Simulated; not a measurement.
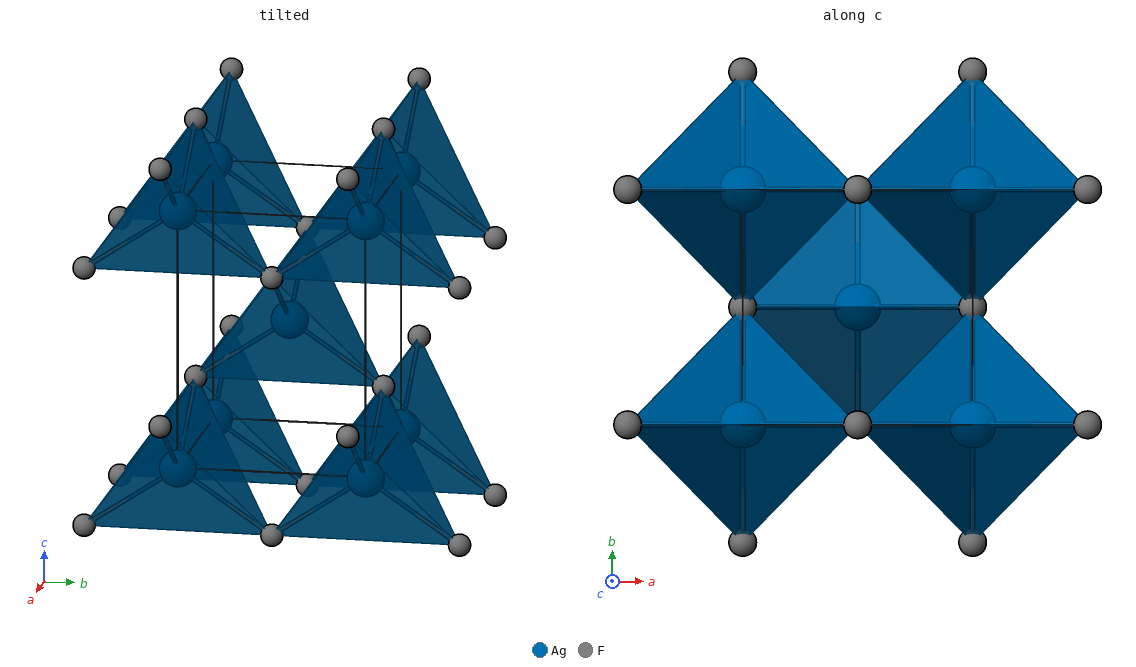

Structure drawing (polyhedral), viewed slightly off an axis and along the c axis. The conventional unit cell is drawn as a box. Some neighbours outside the box are added.

AgF, space group Imm2 (No. 44), a = 3.739 Å, b = 3.825 Å, c = 5.348 Å, α = 90.00°, β = 90.00°, γ = 90.00°. The cell started as a structure type filled with these elements by a generator (whether the compound takes this form wasn't checked). The cell was then strained or its atoms displaced on purpose. It was run through an electronic-structure code as a DFT input.

This one geometry was computed with an electronic-structure code (DFT, plane waves, PAW) at three levels of theory: r2SCAN, HSE06 and PBE. It was relaxed with r2SCAN and then strained.

**Which level gives the highest pressure at this volume, and what does that say about its equilibrium volume?**

Highest: PBE (3.0 GPa), which points to the largest equilibrium volume. Lowest, with the smallest volume: r2SCAN (0.0 GPa). Levels within 0.5 GPa of each other can't be told apart.

**How does the band gap change with the level of theory?**

PBE: a gap of 0.06 eV, direct; r2SCAN: a gap of 0.38 eV, direct; HSE06: a gap of 1.85 eV, direct.

**Collect the results in a table.**

| level | cutoff (eV) | k-mesh of the run's cell | gap (eV) | pressure (GPa) |
| --- | --- | --- | --- | --- |
| r2SCAN | 500 | 8×8×8 | 0.38 | 0.0 |
| HSE06 | 420 | 6×6×6 | 1.85 | 2.3 |
| PBE | 420 | 8×8×8 | 0.06 | 3.0 |

Gaps are taken on the k-mesh, the band path or extra points of each run.

Wall time of the runs with 2 atoms in the input: PBE single point, 1.9 s; r2SCAN single point, 4.6 s; HSE06 single point, 27 s. They ran on 4 threads (processor not recorded). This isn't a like-for-like benchmark. The program was a development build.
